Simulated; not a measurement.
**InP: density-of-states calculation**

The run: density-of-states calculation of InP (disordered cell, 12 atoms in the cell). Method and program: DFT PBEsol, scalar-relativistic, plane waves, PAW, no spin polarisation.

It belongs to a series of runs on one base structure; here: atoms packed at random at 1.25 times the crystal's volume, relaxed. Figures and captions count atoms from 1; the log counts them from 0 in places.

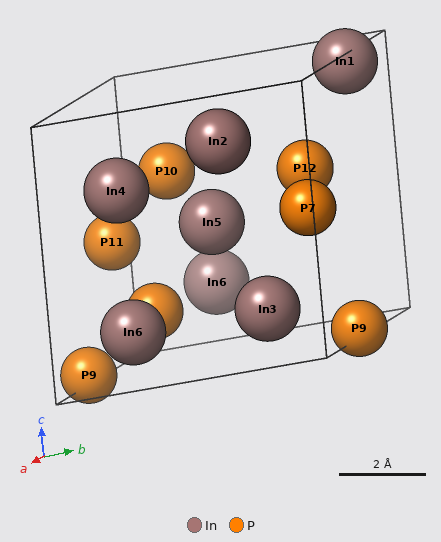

Figure 1. The input geometry (spheres-only view of the cell of the calculation, seen slightly off an axis; atoms are numbered from 1 in the order of the input).

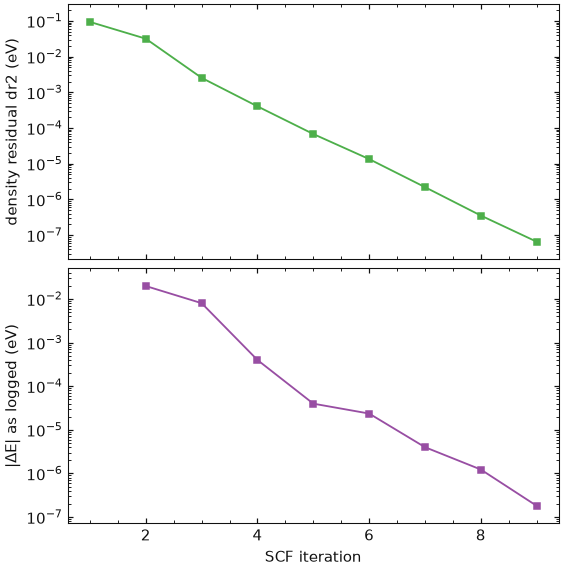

Figure 2. Convergence of the self-consistent field: density residual dr2 and size of the energy change against the SCF iteration. The residual falls at every step.

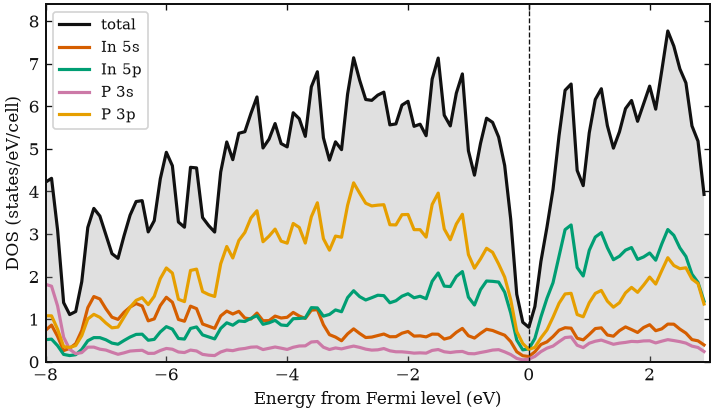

Figure 3. Density of states (projected on Löwdin-orthogonalised atomic shells), with energies from the Fermi level.

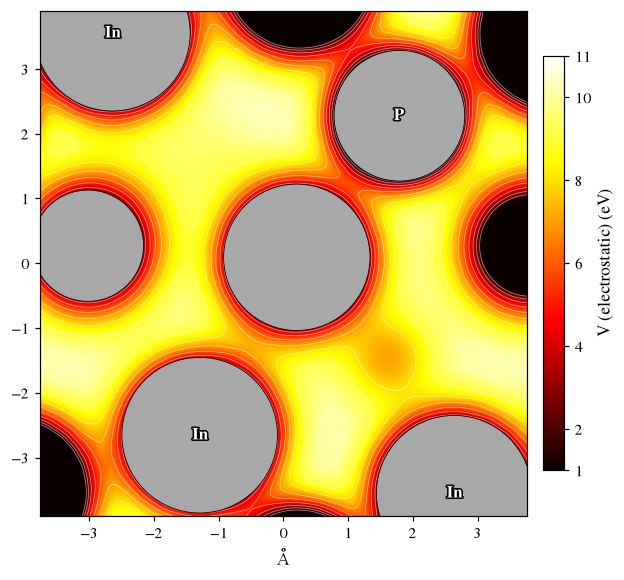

Figure 4. Electrostatic potential (local pseudopotential plus Hartree) felt by an electron on the (100) plane of the calculation cell. Grey discs, where drawn, cover atomic cores. The section cuts through In and P sites. Outside the cores the potential energy rises away from the atoms and is highest about 2.0 Å from the nearest atoms; outside the discs it spans about 9 eV, and its zero is arbitrary. Core electrons are frozen (PAW), so the fields are smoothed inside the atomic spheres.

These pictures come from the run below.

Input file:
```yaml
crystal:
  lattice:
    - [6.490622, -0.024218, 0.956629]
    - [-0.085042, 6.774705, 0.805677]
    - [0.955801, 0.715949, 7.171299]
  atoms:
    - { symbol: In, position: [0.3266767007, 0.9489963812, 0.9559631111] }
    - { symbol: In, position: [0.8995360469, 0.6442531912, 0.8233599631] }
    - { symbol: In, position: [0.9287753292, 0.7781482534, 0.2024647778] }
    - { symbol: In, position: [0.8642551944, 0.2467511156, 0.7062811867] }
    - { symbol: In, position: [0.6016857981, 0.4994203394, 0.5026729654] }
    - { symbol: In, position: [0.9975219107, 0.3036273628, 0.2098756475] }
    - { symbol: P, position: [0.8606635559, 0.9366042683, 0.5277920802] }
    - { symbol: P, position: [0.5659666634, 0.2515149104, 0.2158980572] }
    - { symbol: P, position: [0.6702747793, 0.0231211031, 0.0427744593] }
    - { symbol: P, position: [0.2713060585, 0.2460398267, 0.6687883716] }
    - { symbol: P, position: [0.3430788178, 0.0470580068, 0.4595613436] }
    - { symbol: P, position: [0.523190371, 0.8317617276, 0.6264138403] }
basis:
  ecutwfc: 420
kpoints:
  mp_grid: { grid: [5, 5, 5] }
hamiltonian:
  xc: pbesol
scf:
  occupations: { method: gaussian, width: 0.1 }
  n_extra_bands: 8
output:
  forces: true
  stress: true
  eigenvalues: true
  populations: true
  dos:
    method: { smearing: { sigma: 0.1, scheme: gaussian } }
    projected: true
    de: 0.02
  write_density: true
  write_potential: true
  elf: true
  volumetric_format: npy
```

Command:
```bash
dft run input.yaml --threads 2 --pin off --max-ram 5120MiB --backend cpu --events-out ev --progress --plain --runs-dir out
```

Log:
```
scf.n_extra_bands = 8 over 54 filled bands (N_el = 108.0): the run solves 62 bands
Engine: dft, aarch64-unknown-linux-gnu
Pseudopotentials: kind: paw
Pseudopotential: In, paw, valence charge 13, recommended cutoff 420 eV (normal), In.paw
Pseudopotential: P, paw, valence charge 5, recommended cutoff 420 eV (normal), P.paw
Functional definition: PBEsol
  exchange = pbesol_x
  correlation = pbesol_c
Crystal: 12 atoms, lattice volume = 305.307 Å³
Basis set: ecut = 420 eV, 5957 PW (Γ), exchange–correlation on 90×96×100 points (8 copies of the dense FFT grid, shifted against one another)
Bands: 62, of which v1, the nominal top of the filled ones, is band 54 counted from 1 (53 counted from 0)
Symmetry: 1 space group operations
Space group: P1 (ITA 1), of the structure as read, at distance tolerance 6.7e-5 Å
k-points: 63 of 125 (time reversal used)
Non-local potential: In, projectors of the file, l = 0: 2, l = 1: 2, l = 2: 2, l = 3: 2
Non-local potential: P, projectors of the file, l = 0: 2, l = 1: 2, l = 2: 2
PAW form: soft (Blöchl's): semilocal exchange-correlation on the pseudo side does not see the compensation charge
PAW frozen core: In, regenerated for the run's functional, and the local potential with it (the file was generated under x = pbe(κ = 0.804, μ = 0.2195149727645171), c = pbe(β = 0.06672455060314922))
PAW frozen core: P, regenerated for the run's functional, and the local potential with it (the file was generated under x = pbe(κ = 0.804, μ = 0.2195149727645171), c = pbe(β = 0.06672455060314922))
PAW one-centre angular grid: In, 590 points (default); XC on 64 Gauss nodes
PAW one-centre angular grid: P, 110 points (default); XC on 64 Gauss nodes
Initial density: superposition of atomic densities (neutral atoms: chi_scale 0, normalization atom), corrected by the library's trained network
Initial wavefunctions: pseudopotential atomic-orbital guess
Functional: x = pbesol(κ = 0.804, μ = 0.12345679012345678), c = pbesol(β = 0.046)
SCF iter   1: F=—  HF=-37591.921135 eV  |F-HF|=—  |Δ(HF+E_count)|=         —  Δρ=4.36e-3  dr2=9.36e-2  ethr=1.77e-3  ⟨swp⟩=8.8  Hψ=17246  notcnv=0
preconditioner: auto → Kerker (q_TF=auto, 2.294 Å⁻¹)  [metal: Δε(μ)=0.072 eV  Ē_g=12.058 eV  σ=0.100 eV  W_gap=0.39  n_scr=64 (ndim 8)  ℏωp=22.1 eV  f_vac=0.051  D(μ)=0.86/eV (n_scr^D=0)]
SCF iter   2: F=—  HF=-37591.901299 eV  |F-HF|=—  |Δ(HF+E_count)|=   1.98e-2  Δρ=2.26e-3  dr2=3.17e-2  ethr=8.67e-5  ⟨swp⟩=2.0  Hψ=5341  notcnv=0  defer=8
SCF iter   3: F=—  HF=-37591.893290 eV  |F-HF|=—  |Δ(HF+E_count)|=   8.01e-3  Δρ=4.98e-4  dr2=2.54e-3  ethr=2.93e-5  ⟨swp⟩=2.5  Hψ=6755  notcnv=0  defer=8
SCF iter   4: F=—  HF=-37591.892891 eV  |F-HF|=—  |Δ(HF+E_count)|=   3.99e-4  Δρ=1.83e-4  dr2=4.04e-4  ethr=2.35e-6  ⟨swp⟩=2.0  Hψ=4917  notcnv=0  defer=8
SCF iter   5: F=—  HF=-37591.892851 eV  |F-HF|=—  |Δ(HF+E_count)|=   3.98e-5  Δρ=7.58e-5  dr2=6.79e-5  ethr=3.74e-7  ⟨swp⟩=2.1  Hψ=4915  notcnv=0  defer=8
SCF iter   6: F=—  HF=-37591.892875 eV  |F-HF|=—  |Δ(HF+E_count)|=   2.36e-5  Δρ=3.60e-5  dr2=1.35e-5  ethr=6.29e-8  ⟨swp⟩=2.3  Hψ=5774  notcnv=0  defer=11
SCF iter   7: F=—  HF=-37591.892879 eV  |F-HF|=—  |Δ(HF+E_count)|=   4.00e-6  Δρ=1.41e-5  dr2=2.21e-6  ethr=1.25e-8  ⟨swp⟩=2.3  Hψ=5885  notcnv=0  defer=14
SCF iter   8: F=—  HF=-37591.892880 eV  |F-HF|=—  |Δ(HF+E_count)|=   1.23e-6  Δρ=5.97e-6  dr2=3.54e-7  ethr=2.04e-9  ⟨swp⟩=2.0  Hψ=4995  notcnv=0  defer=14
SCF iter   9: F=-37591.892880 eV  HF=-37591.892880 eV  |F-HF|=1.19e-8  |Δ(HF+E_count)|=   1.81e-7  Δρ=2.68e-6  dr2=6.55e-8  ethr=9.26e-11  ⟨swp⟩=19.6  Hψ=32362  notcnv=0
SCF 1 converged in 9 iterations: F = -37591.892880 eV  dr2 = 6.55e-8
  greatest PAW one-centre occupation: 0.983 electrons in one spin orbital (limit 2), on the In atom at site 5 (counted from 0), in its partial waves of l = 2
SCF converged after 9 iterations
Free energy (F): -37591.892880 eV
Harris-Foulkes:  -37591.892880 eV  (|F-HF|=1.19e-8)
Internal energy: -37591.888986 eV  (E = F + TS)
E sigma→0 (E₀):  -37591.890933 eV
Entropy (-TS):   -0.003894 eV (-0.324 meV/atom)
Fermi energy:    7.430098 eV
--- Per-component energies (eV) ---
  E_band       = -325.099115
  E_kinetic    = 1872.596533
  E_local      = -8800.020841  (includes V_loc(G=0)·N_el)
  E_nonlocal   = 2410.926304
  E_hartree    = 3500.021309
  E_xc         = -1647.540813
  E_vxc        = -963.402890  (∫ρ·V_xc dr)
  E_paw        = -27818.064390  (= ΣΔE_a)
  E_vpaw       = -1845.244313  (= ΣTr[D̂ρ^β])
  E_aug_tail   = 0.000169  (compensation charges beyond the density's cutoff)
  E_ewald      = -7111.499249
  E_core_change = 1.691991  (= ΣΔE_core)
  E_smearing   = -0.003894  (= −TS)
  E_closure    = 0.000000  (closes the sum)
  Σ components = -37591.892880   (vs F -37591.892880, Δ=0.00e0)
--- Forces (eV/Å), atoms counted from 1 ---
  atom   1  In    -0.00281990     0.01072011    -0.00253952
  atom   2  In    -0.00733758    -0.02260301    -0.00045125
  atom   3  In     0.00380543     0.00138288     0.01521174
  atom   4  In    -0.01968743     0.00848239     0.01745733
  atom   5  In     0.00567228    -0.00187555     0.03134859
  atom   6  In     0.02146095     0.00725549    -0.00908360
  atom   7  P     -0.01040593    -0.01376807     0.00319032
  atom   8  P     -0.01899890    -0.00711660    -0.04692547
  atom   9  P      0.01463636     0.01136591     0.02354969
  atom  10  P     -0.00842035     0.01831479     0.00300805
  atom  11  P      0.00130785    -0.00431088    -0.01716196
  atom  12  P      0.02080443    -0.00783890    -0.01764456
  max |Σ_I F_I| component: 4.06e-5 eV/Å
--- Stress (GPa, compression-positive) ---
       -0.006798      -0.019233      -0.033723
       -0.019233      -0.000116      -0.068996
       -0.033723      -0.068996      -0.051922
  P = ⅓ Tr σ = -0.0196 GPa (-0.196 kbar)
--- Band table (eV; the first three rows and the last of 63) ---
  k-point 0: bands = ["-7.4782", "-7.4490", "-7.3879", "-7.3494", "-7.3162", "-7.3011", "-7.2850", "-7.2711", "-7.2532", "-7.2268", "-7.2179", "-7.1889", "-7.1638", "-7.1454", "-7.1210", "-7.1044", "-7.0906", "-7.0781", "-7.0438", "-7.0317", "-7.0241", "-6.9889", "-6.9502", "-6.9207", "-6.9057", "-6.8997", "-6.8791", "-6.8623", "-6.8530", "-6.7630", "-6.3672", "-4.5257", "-4.0265", "-2.6447", "-1.8901", "-0.6801", "0.6393", "1.3406", "1.4245", "1.6942", "2.0868", "2.4142", "3.1903", "3.3598", "3.9384", "4.2063", "4.6937", "4.7314", "5.2950", "5.4711", "6.1765", "6.2984", "6.4690", "7.0137", "7.8393", "8.3708", "8.6419", "9.2440", "9.3941", "9.6294", "9.8937", "9.9754"]
  k-point 1: bands = ["-7.4786", "-7.4507", "-7.3969", "-7.3529", "-7.3091", "-7.2992", "-7.2832", "-7.2697", "-7.2560", "-7.2283", "-7.2128", "-7.1933", "-7.1667", "-7.1348", "-7.1183", "-7.1014", "-7.0872", "-7.0783", "-7.0507", "-7.0344", "-7.0255", "-6.9847", "-6.9516", "-6.9211", "-6.9077", "-6.8998", "-6.8764", "-6.8638", "-6.8536", "-6.7642", "-6.3206", "-4.6620", "-4.0464", "-2.4777", "-1.8744", "-0.7221", "0.4992", "1.1398", "1.4914", "1.8798", "2.3054", "2.7383", "2.9499", "3.2936", "3.9526", "4.0869", "4.4851", "5.0100", "5.1259", "5.4460", "6.0645", "6.2692", "6.5130", "6.9414", "8.0280", "8.1554", "8.7646", "8.9853", "9.4585", "9.7137", "9.9942", "10.2797"]
  k-point 2: bands = ["-7.4797", "-7.4541", "-7.4059", "-7.3573", "-7.3013", "-7.2988", "-7.2834", "-7.2699", "-7.2513", "-7.2303", "-7.2149", "-7.1946", "-7.1620", "-7.1315", "-7.1085", "-7.0967", "-7.0836", "-7.0774", "-7.0611", "-7.0364", "-7.0267", "-6.9748", "-6.9589", "-6.9226", "-6.9094", "-6.8982", "-6.8775", "-6.8651", "-6.8548", "-6.7655", "-6.2331", "-4.8776", "-4.0645", "-2.2674", "-1.7748", "-0.8263", "0.2727", "0.9713", "1.6225", "2.2135", "2.4321", "2.7965", "3.1304", "3.4691", "3.7785", "4.1105", "4.2983", "4.5874", "4.9357", "5.4043", "6.0116", "6.2370", "6.6666", "6.7828", "7.9857", "8.5402", "8.6927", "9.2692", "9.3880", "9.7794", "10.0739", "10.2957"]
  k-point 62: bands = ["-7.4968", "-7.4429", "-7.3934", "-7.3672", "-7.3198", "-7.2947", "-7.2756", "-7.2605", "-7.2461", "-7.2217", "-7.2087", "-7.1891", "-7.1573", "-7.1210", "-7.1178", "-7.1071", "-7.0893", "-7.0667", "-7.0592", "-7.0446", "-7.0188", "-6.9744", "-6.9514", "-6.9208", "-6.9087", "-6.8981", "-6.8806", "-6.8668", "-6.8594", "-6.7739", "-6.1754", "-4.7577", "-4.3611", "-2.2872", "-1.8878", "-0.3855", "0.1027", "0.6419", "1.3668", "1.8294", "2.5613", "3.0374", "3.2443", "3.5715", "3.9347", "4.3244", "4.6419", "4.8105", "5.4043", "5.8534", "5.9596", "6.2188", "6.5874", "7.3801", "7.9168", "8.1463", "8.5026", "8.9332", "9.1496", "9.3912", "9.6440", "9.9959"]
--- Löwdin populations: 12 sites ---
  site symbol       q [e]
     0     In     12.8904
     1     In     12.8114
     2     In     13.0261
     3     In     12.9487
     4     In     12.9022
     5     In     12.8978
     6      P      5.0484
     7      P      5.0278
     8      P      5.0582
     9      P      5.0851
    10      P      4.8407
    11      P      4.9651
  spilling = 0.004613 (of n_electrons = 108.000000)
```

File populations.tsv:
```
# site	symbol	l	j	q
# orbitals = lowdin
# n_electrons = 108.000000
# spilling = 0.004613
0	In	0_5S	-	1.194568
0	In	1_5P	-	1.714725
0	In	2_4D	-	9.981075
1	In	0_5S	-	1.474166
1	In	1_5P	-	1.348979
1	In	2_4D	-	9.988223
2	In	0_5S	-	1.166378
2	In	1_5P	-	1.880260
2	In	2_4D	-	9.979456
3	In	0_5S	-	1.124381
3	In	1_5P	-	1.847285
3	In	2_4D	-	9.977037
4	In	0_5S	-	1.159868
4	In	1_5P	-	1.761587
4	In	2_4D	-	9.980748
5	In	0_5S	-	1.578657
5	In	1_5P	-	1.328326
5	In	2_4D	-	9.990792
6	P	0_3S	-	1.540593
6	P	1_3P	-	3.507816
7	P	0_3S	-	1.586181
7	P	1_3P	-	3.441658
8	P	0_3S	-	1.477584
8	P	1_3P	-	3.580648
9	P	0_3S	-	1.501581
9	P	1_3P	-	3.583518
10	P	0_3S	-	1.567236
10	P	1_3P	-	3.273415
11	P	0_3S	-	1.478781
11	P	1_3P	-	3.486307
```

Results in brief:

```tsv
quantity	value
outcome	converged
electrons treated	108
free energy	−37591.8929 eV
Fermi energy	7.430 eV
gap on the k-point mesh	0.09 eV
pressure	−0.02 GPa
largest force (length of the vector)	0.051 eV/Å
hardware	2 threads of Arm Neoverse V2, 24 GiB of memory available, shared host
wall time	84 s (CPU time 2.8 min)
peak memory	1 GiB
```
